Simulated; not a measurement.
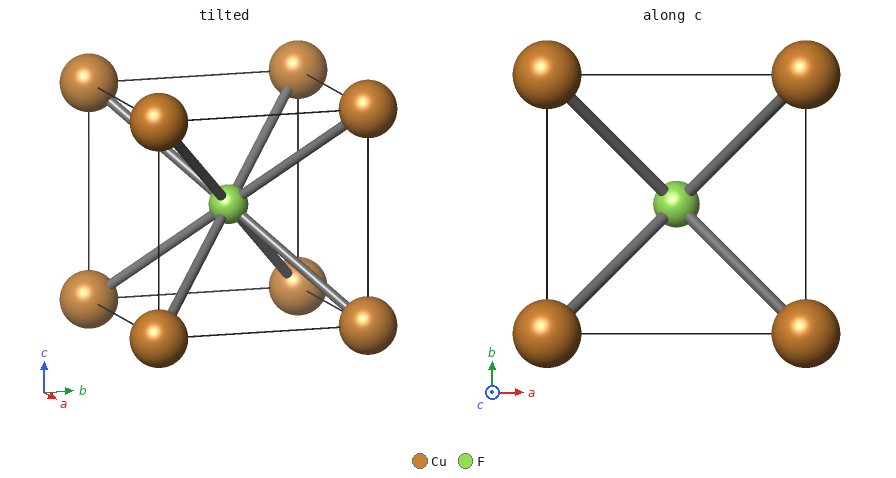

A ball-and-stick picture of a crystal structure, seen slightly off an axis and along the c axis. The frame is the conventional unit cell; atoms at its boundary are shown with their periodic copies. Cell: a = 2.79 Å, b = 2.79 Å, c = 2.79 Å, α = 90.00°, β = 90.00°, γ = 90.00°.

Starting structure: a random cell made by a generator, so it need not be a real form of the compound. Earlier steps of the study may have refined or changed the cell and positions. The program was used for an electronic-structure calculation on it.

Caption:

Chemical formula CuF. The atoms follow space group Pm-3m (No. 221); the Bravais lattice is primitive cubic. It belongs to the family called caesium chloride (CsCl, B2) type. It has 2 atoms to the cell (1 Cu, 1 F). Within bonding distance, the neighbour counts come to Cu 8 and F 8. Some metal-metal contacts may not be counted.

Results below were computed with DFT PBE, scalar-relativistic, plane waves, PAW; the settings were a plane-wave cutoff of 420 eV, 20×20×20 k-mesh, Gaussian smearing of 0.1 eV, no spin polarisation.

Is the electronic structure metallic or gapped?

No gap: in this calculation bands cross the Fermi level.

Give the Bader charge of each element.

Cu +0.74 e; F -0.74 e.

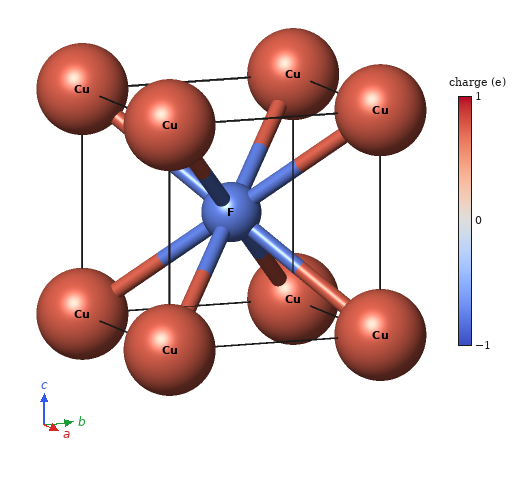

The atoms coloured by those charges. The run's cell of 2 atoms is drawn.

Does the calculation find this structure at rest?

Yes. All forces vanish to within 0.01 eV/Å. The pressure is 0.0 GPa, close to zero.

The PBE single point behind this (2 atoms in its input) took 44 s of wall time on one thread of Arm Neoverse N1, with a peak memory of 0.49 GiB. Launch command: `dft run input.yaml --threads 1 --pin off --max-ram 2048MiB --backend cpu --events-out ev --progress --plain --runs-dir out`. The host was shared, so the time is rough. The program was a development build.
